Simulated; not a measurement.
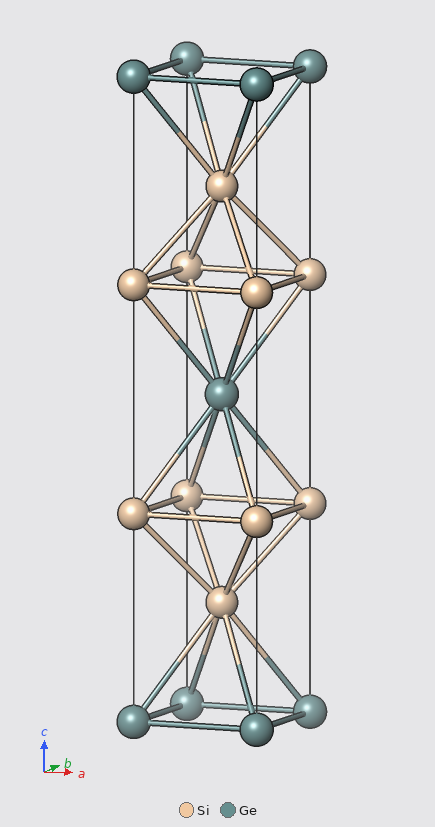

Shown here is a ball-and-stick view of the crystal, taken slightly off an axis. The parallelepiped is the conventional unit cell. Cell: a = 2.73 Å, b = 2.73 Å, c = 13.28 Å, α = 90.00°, β = 90.00°, γ = 90.00°.

It derives from a structure type filled with these elements by a generator (whether the compound takes this form wasn't checked). Earlier steps of the study may have refined or changed the cell and positions. A calculation with the program used it as input.

Question: State composition, symmetry and coordination.

Answer: The solid is Si$_{2}$Ge. It is body-centred tetragonal, space group I4/mmm (No. 139). It has 6 atoms to the cell (4 Si, 2 Ge). Around each Si lie eight Si and four Ge (about 2.7 Å to Si, 3.0 Å to Ge). Each Ge has eight Si and four Ge (about 3.0 Å to Si, 2.7 Å to Ge). The bonds build a three-dimensional framework.

Method used: unnamed code, DFT PBE, scalar-relativistic, plane waves, PAW. It ran with 420 eV cutoff, k-points about 0.15 Å⁻¹ apart, Gaussian smearing of 0.1 eV, no spin polarisation.

Question: Is the electronic structure metallic or gapped?

Answer: No gap: in this calculation bands cross the Fermi level.

Question: List the Bader charges.

Answer: Si -0.03 e; Ge +0.07 e.

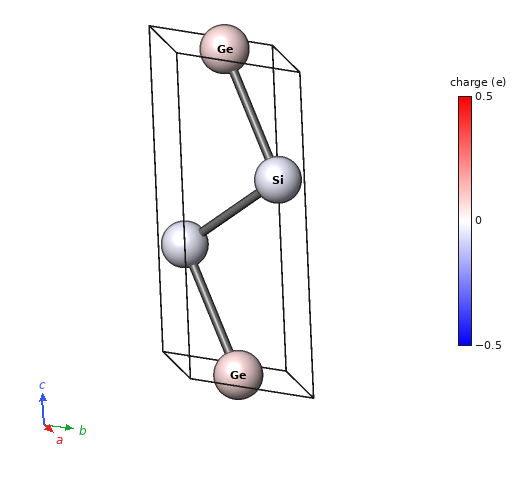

The atoms coloured by those charges. The run's cell of 3 atoms is drawn in a reduced setting, so axes and origin can differ from the first picture.

Question: Are forces and stress small enough to call this relaxed?

Answer: Yes. All forces vanish to within 0.01 eV/Å. The pressure is 0.0 GPa, close to zero.

Run time: the PBE single point behind this (3 atoms in its input) took 50 s of wall time on one thread of Intel Xeon 6975P-C (Granite Rapids), with a peak memory of 1.1 GiB. Command: `dft run input.yaml --threads 1 --pin off --max-ram 2560MiB --backend cpu --events-out ev --progress --plain --runs-dir out`. The host was shared, so the time is rough. The program was a development build.
